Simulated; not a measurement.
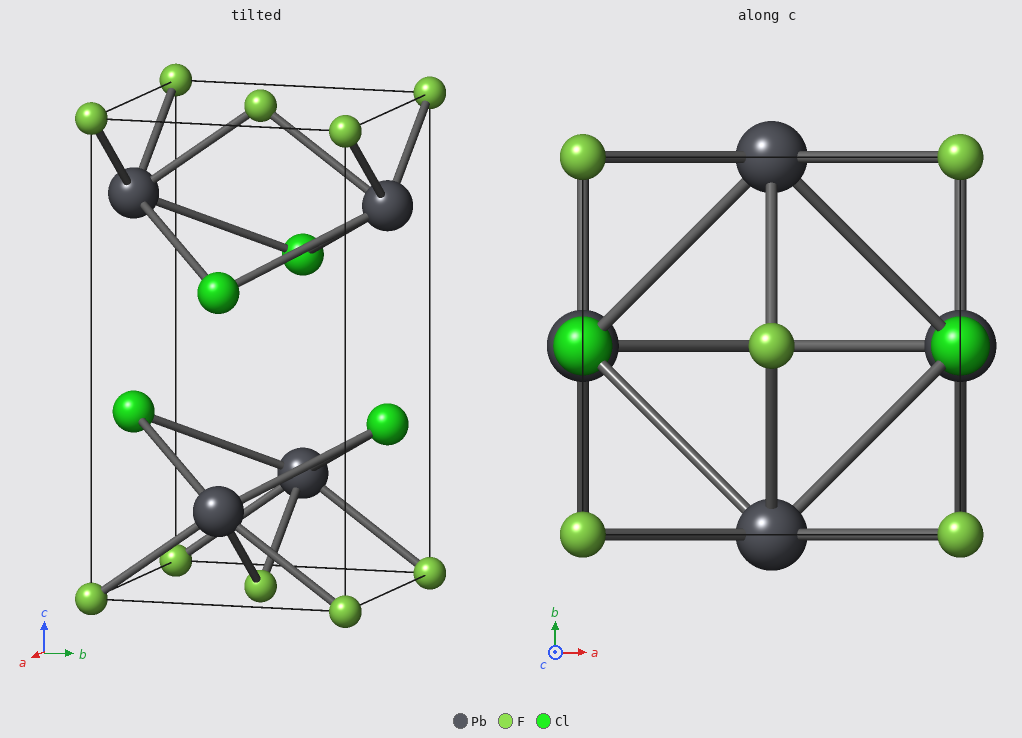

An orthographic ball-and-stick view of the structure, slightly off an axis and along the c axis. The conventional unit cell is outlined; an atom on or near a face, edge or corner is repeated at each equivalent position. Cell: a = 4.12 Å, b = 4.12 Å, c = 7.49 Å, α = 90.00°, β = 90.00°, γ = 90.00°.

This is a generated cell, made by putting these elements into a known structure type (the compound may or may not exist in this form), not relaxed. A calculation with the program used it as input.

Question: What can be read from this drawing?

Answer: The stoichiometry is PbClF. It belongs to space group P4/nmm (No. 129) and has a primitive tetragonal lattice. Its structure type: PbFCl type. One cell contains 2 Pb, 2 Cl, 2 F, 6 atoms in all. Around each Pb lie four F and four Cl (about 2.5 Å to F, 3.1 Å to Cl). The F atoms are each bonded to four Pb in a tetrahedral arrangement at about 2.5 Å. Each Cl is bonded to four Pb at about 3.1 Å. The contacts within bonding distance build PbClF layers parallel to (001).

Computational set-up: DFT, PAW plane waves, r2SCAN, a basis cut at 500 eV, k-points on a 6×6×4 grid, Fermi-Dirac smearing of 0.1 eV, no spin polarisation.

Question: Is the electronic structure metallic or gapped?

Answer: An insulator at this level, with a gap of 3.74 eV on the k-mesh.

Question: What net charge does each kind of atom have (Bader)?

Answer: Pb +1.52 e; Cl -0.72 e; F -0.80 e.

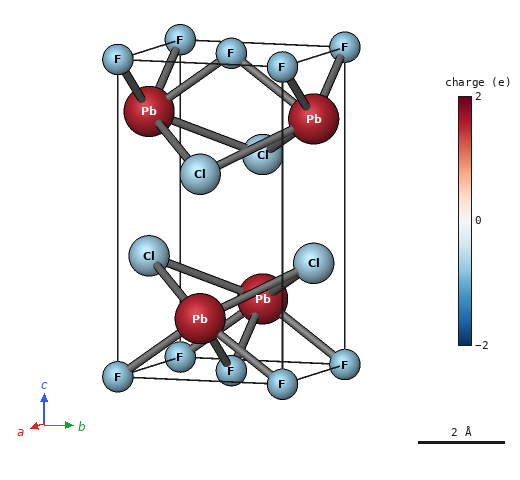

The atoms coloured by those charges. The run's cell of 6 atoms is drawn.

Question: Has the structure come to rest?

Answer: No. The largest force is 0.38 eV/Å, on Pb. The pressure is -1.3 GPa, so the cell would contract.

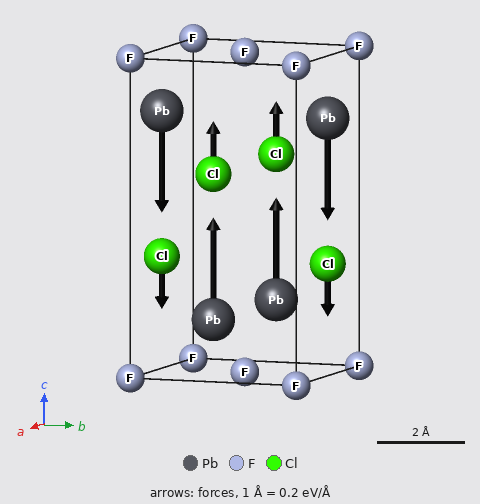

The forces as arrows. The run's cell of 6 atoms is drawn.

Time and hardware: the run behind this (6 atoms in its input) needed 37 s (wall time) on one thread (processor not recorded). Launch command: `dft run input.yaml --threads 1 --pin off --max-ram 2560MiB --backend cpu --events-out ev --progress --plain --runs-dir out`. The program was a development build.
